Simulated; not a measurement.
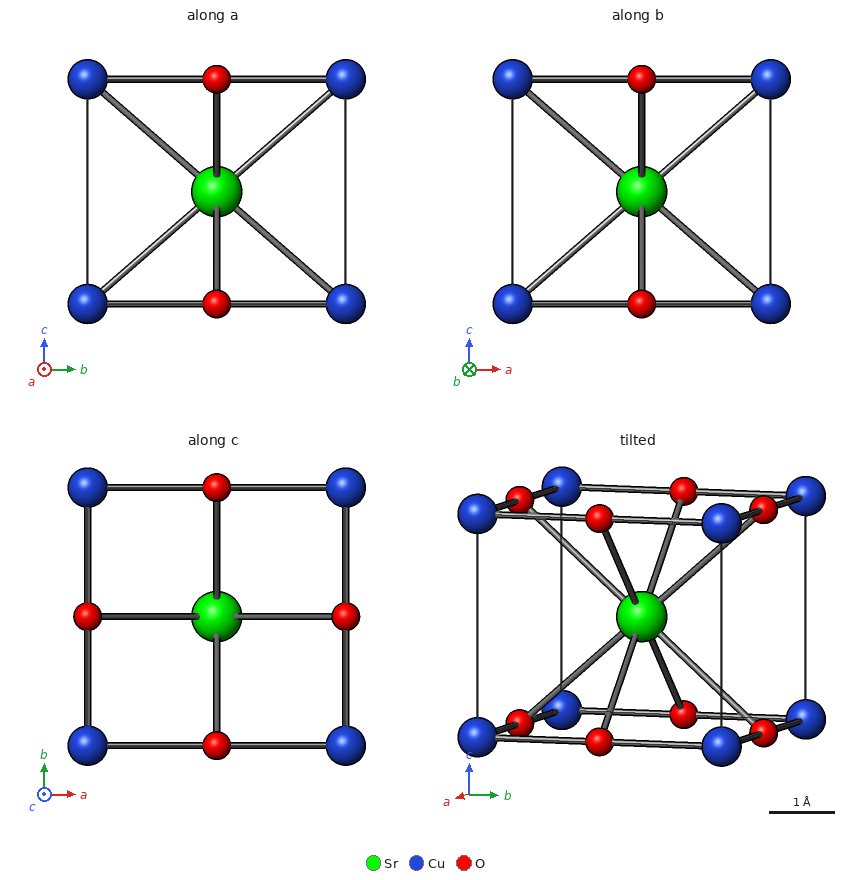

An orthographic ball-and-stick view of the structure, along the a axis, along the b axis, along the c axis and slightly off an axis. The conventional unit cell is outlined; an atom on or near a face, edge or corner is repeated at each equivalent position.

Lattice parameters: a = 4.015 Å, b = 4.015 Å, c = 3.496 Å, α = 90.00°, β = 90.00°, γ = 90.00°. Put a along x and b in the xy plane.

**Set out the cell and atoms as a POSCAR file.**

```
Sr Cu O
1.0
     4.015    0.000    0.000
     0.000    4.015    0.000
     0.000    0.000    3.496
Sr Cu O
1 1 2
Direct
  0.5000 0.5000 0.5000
  0.0000 0.0000 0.0000
  0.5000 0.0000 0.0000
  0.0000 0.5000 0.0000
```

Provenance: a generated cell, made by putting these elements into a known structure type (the compound may or may not exist in this form); not relaxed. It was run through an electronic-structure code as a DFT input.

At this level of theory the cell isn't at rest (stretched, at -7 GPa), so its distances can differ from those at equilibrium, the more so the softer the solid.

Timing: the run behind this (8 atoms in its input) needed 85 s of wall time on one thread (processor not recorded). The program was a development build.
